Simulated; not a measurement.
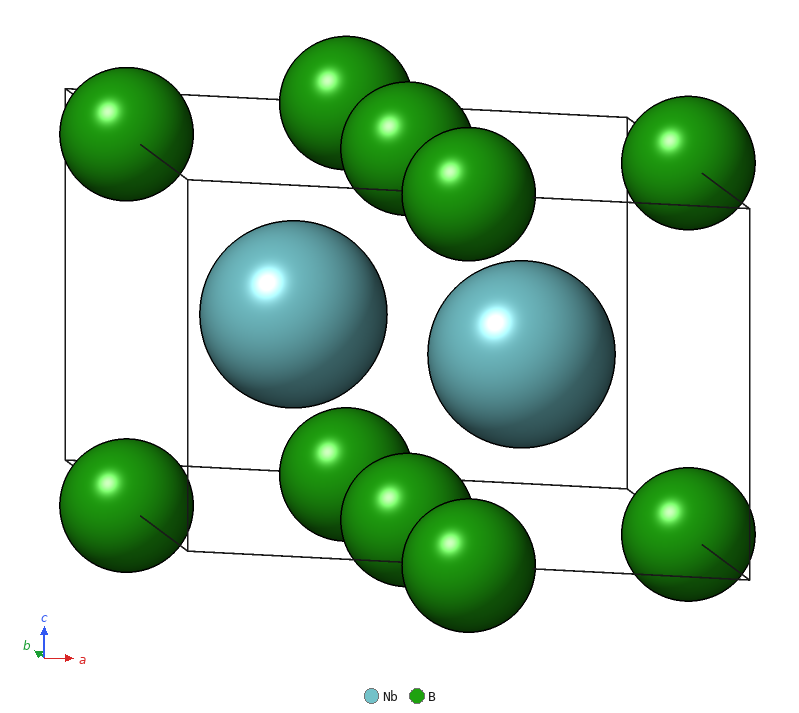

The crystal in a spheres-only representation, seen slightly off an axis. Atoms at the boundary of the simulation cell (the box) are drawn once for each face, edge or corner they touch.

Input file:
```yaml
crystal:
  lattice:
    - [5.2764881481, 0.0, 0.0]
    - [-2.6382440741, 4.5695727791, 0.0]
    - [0.0, 0.0, 3.3584137795]
  atoms:
    - { symbol: Nb, position: [0.3333333333, 0.6666666667, 0.5] }
    - { symbol: Nb, position: [0.6666666667, 0.3333333333, 0.5] }
    - { symbol: B, position: [0.5, 0.0, 0.0] }
    - { symbol: B, position: [0.0, 0.5, 0.0] }
    - { symbol: B, position: [0.5, 0.5, 0.0] }
basis:
  ecutwfc: 420
kpoints:
  mp_grid: { grid: [12, 12, 12] }
  band_path:
    path:
      - [[0.0, 0.0, 0.0], [0.5, 0.0, 0.0], [0.33333333, 0.33333333, 0.0], [0.0, 0.0, 0.0], [0.0, 0.0, 0.5], [0.5, 0.0, 0.5], [0.33333333, 0.33333333, 0.5], [0.0, 0.0, 0.5]]
      - [[0.5, 0.0, 0.5], [0.5, 0.0, 0.0]]
      - [[0.33333333, 0.33333333, 0.5], [0.33333333, 0.33333333, 0.0]]
    npoints: 14
hamiltonian:
  xc: pbe
scf:
  occupations: { method: gaussian, width: 0.1 }
  n_extra_bands: 12
output:
  forces: true
  stress: true
  eigenvalues: true
  populations: true
  dos: { projected: true, de: 0.02, nscf_kmesh: { grid: [15, 15, 15] } }
  bader: true
  write_density: true
  write_potential: true
  elf: true
  volumetric_format: npy
```
Run as:
```sh
dft run input.yaml --threads 1 --pin off --max-ram 2560MiB --backend cpu --events-out ev --progress --plain --runs-dir out
```

Calculation details: DFT PBE, scalar-relativistic, plane waves, PAW; an energy cutoff of 420 eV, k-points on a 12×12×12 grid, Gaussian smearing of 0.1 eV, no spin polarisation.

**Predict the Bader charges.**

Nb +1.24 e; B -0.83 e.

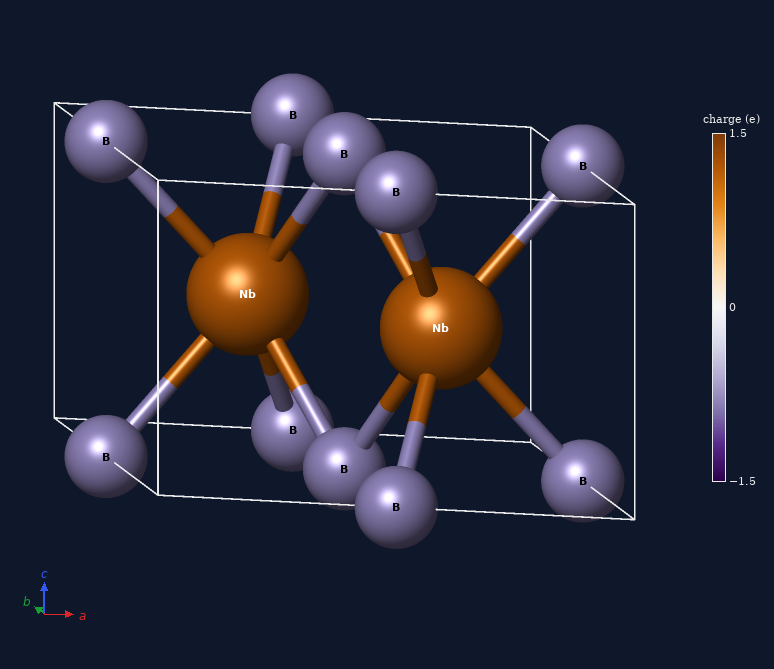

The atoms coloured by those charges.

It goes back to a random cell made by a generator, so it need not be a real form of the compound. Earlier steps of the study, as a rule a relaxation of our own, may have changed the cell and positions, so they can lie some per cent off the listed ones. The program was used for an electronic-structure calculation on it.

The PBE single point behind this (5 atoms in its input) needed 68 s on one thread of Arm Neoverse V2, with a peak memory of 0.57 GiB. The host was shared, so the time is rough. The program was a development build.
